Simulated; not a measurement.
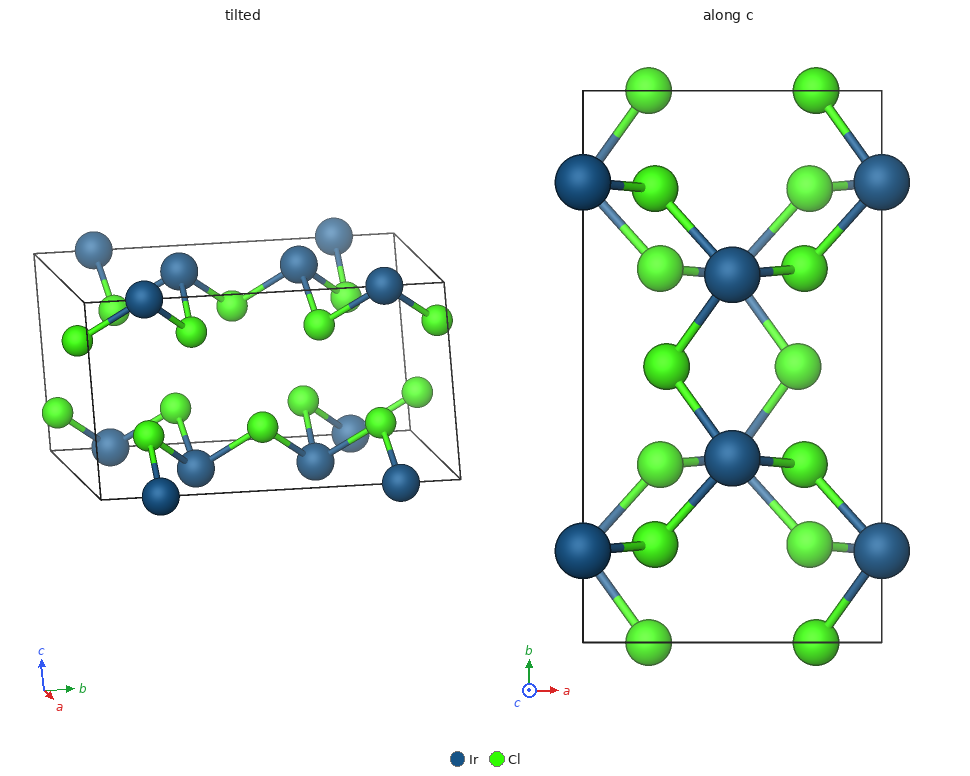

We look at a ball-and-stick model of the crystal slightly off an axis and along the c axis. The edges of the conventional unit cell are marked. Cell: a = 6.61 Å, b = 11.42 Å, c = 6.14 Å, α = 90.00°, β = 110.85°, γ = 90.00°.

Where the cell comes from: a generated cell, made by putting these elements into a known structure type (the compound may or may not exist in this form). No relaxation was applied. The program was used for an electronic-structure calculation on it.

**Characterise what is shown.**

The structure is one of IrCl$_{3}$. It takes space group C2/m (No. 12) on a base-centred monoclinic lattice. The cell comprises 4 formula units: 4 Ir, 12 Cl. Ir is coordinated by six Cl in a distorted octahedral arrangement at about 2.5 Å. The coordination shell of Cl holds two Ir in a bent arrangement at about 2.5 Å. The contacts within bonding distance build IrCl3 layers parallel to (001).

Method used: DFT, PAW plane waves, r2SCAN. It ran with a cutoff energy of 500 eV, k-points about 0.23 Å⁻¹ apart, Methfessel-Paxton smearing of 0.035 eV, no spin polarisation.

**Does it come out as a metal, or with a gap?**

A semiconductor at this level, with a gap of 1.51 eV on the k-mesh.

**List the Bader charges.**

Ir +1.03 e; Cl -0.34 e.

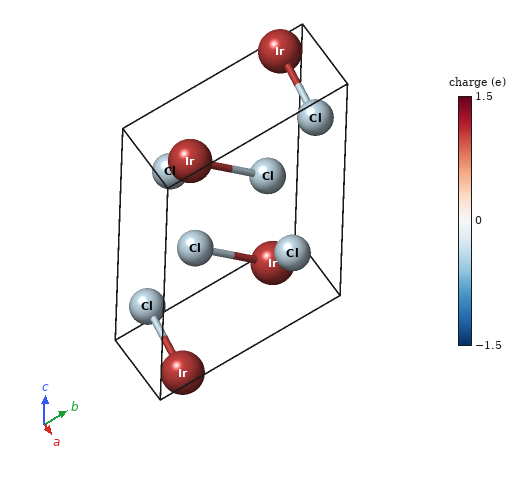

The atoms coloured by those charges. The run's cell of 8 atoms is drawn, so axes and origin can differ from the first picture.

**Does the calculation find this structure at rest?**

No. The largest force is 2.03 eV/Å, on Cl. The pressure is -12.0 GPa, so the cell would contract.

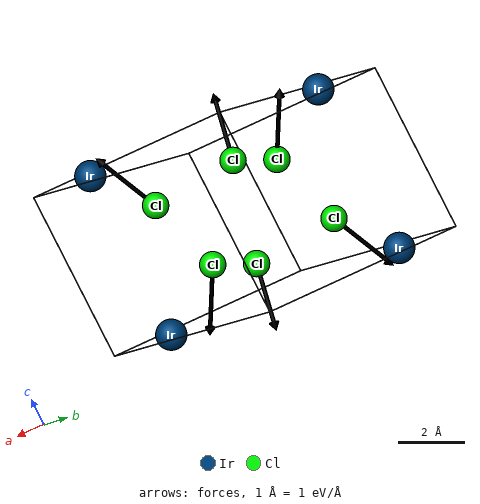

The forces as arrows. The run's cell of 8 atoms is drawn, so axes and origin can differ from the first picture.

Cost: the run behind this (8 atoms in its input) took 2.3 min on one thread (processor not recorded). The program was a development build.
